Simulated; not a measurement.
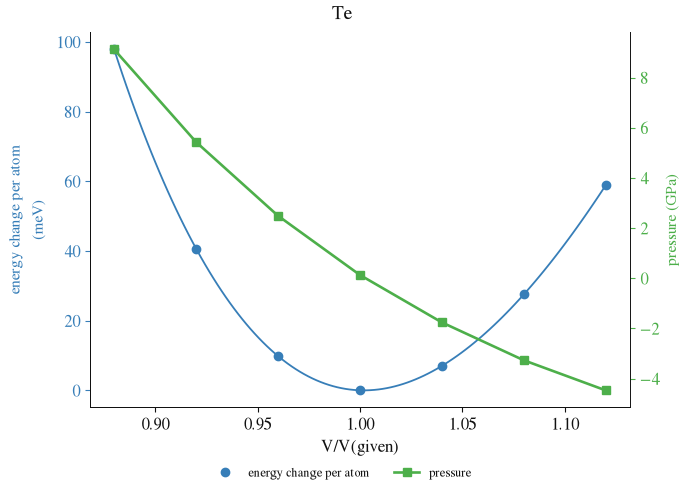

The plot gives the computed energy change per atom and pressure against V/V(given) for Te, space group P6_3/mmc (No. 194).

Starting cell:
```yaml
crystal:
  lattice:
    - [4.20691, 0.00000, 0.00000]
    - [-2.10345, 3.64329, 0.00000]
    - [0.00000, 0.00000, 8.34394]
  atoms:
    - { symbol: Te, position: [0.00000, 0.00000, 0.00000] }
    - { symbol: Te, position: [0.00000, 0.00000, 0.50000] }
    - { symbol: Te, position: [0.33333, 0.66667, 0.25000] }
    - { symbol: Te, position: [0.66667, 0.33333, 0.75000] }
```

How it was computed, with an electronic-structure code: plane-wave DFT, scalar-relativistic PAW made under PBE with cores redone for the functional, no dispersion; the given relaxed cell is scaled uniformly, energy at zero smearing counts from the unscaled cell, pressure at the given Fermi-Dirac smearing is positive in compression. Level: r2SCAN, no spin polarisation.

- wave cutoff: 500 eV
- smearing width: 0.1 eV
- k mesh: 10×10×5

V(given) is 31.97 Å³/atom.

### What equilibrium volume and bulk modulus follow from the curve?

A third-order Birch–Murnaghan fit gives V0 = 32.03 Å³/atom, B0 = 52 GPa and B′ = 4.5.

### Read off the course of the pressure.

It falls from 9.12 GPa at V/V(given) 0.88 to −4.47 GPa at 1.12, and changes sign near 1.00.

Timing: 7 timed runs behind this (r2SCAN equation of state; inputs of 4 atoms) needed 29 to 41 s of wall time each (median 35 s), on one thread of Intel Xeon Platinum 8259CL (Skylake/Cascade Lake). Launch command: `dft run input.yaml --threads 1 --pin off --max-ram 3584MiB --backend cpu --events-out ev --progress --plain --runs-dir out`. The hosts were shared, so the times are rough. The program was a development build.
